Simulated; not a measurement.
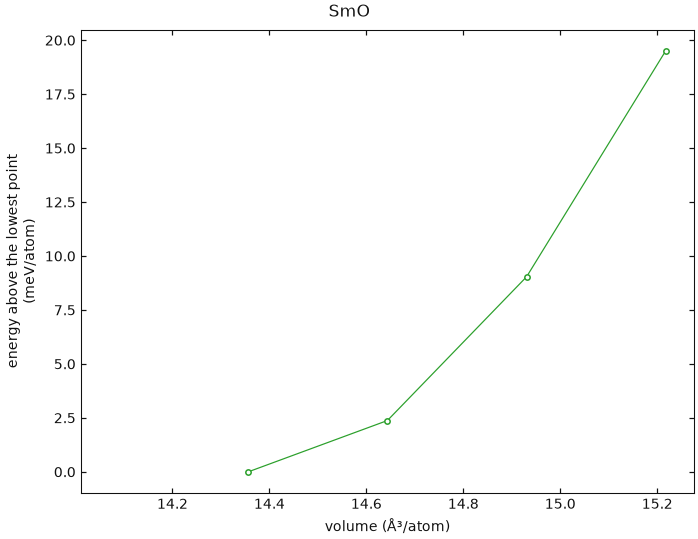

The figure shows the energy above the lowest point against volume for SmO, space group Fm-3m (No. 225) (one of a set of cubic test structures, which need not be the stable phase).

How it was computed, with a development build: equation of state of a cubic crystal from periodic Kohn-Sham density functional theory without spin, third-order Birch-Murnaghan fit to the free energies; pressure corrected for the finite basis. Level: PBE.

- structure type: rock salt
- atoms in cell: 2
- space group number: 225
- lattice centring: face-centred primitive
- k mesh: 20×20×20
- occupation method: Fermi–Dirac
- occupation width: 0.06123 eV
- wave cutoff: 700 eV
- datasets: hard PAW
- density tolerance: 1e−09 eV
- bands: 24
- density cutoff ratio: 4
- search for lower states: default

The point at volume 14.07 Å³/atom is left out of the plot. What does the calculation give there?

```tsv
volume (Å³/atom)	energy above the lowest point (meV/atom)
14.07	2.4
```

Note: open f shell treated without spin.
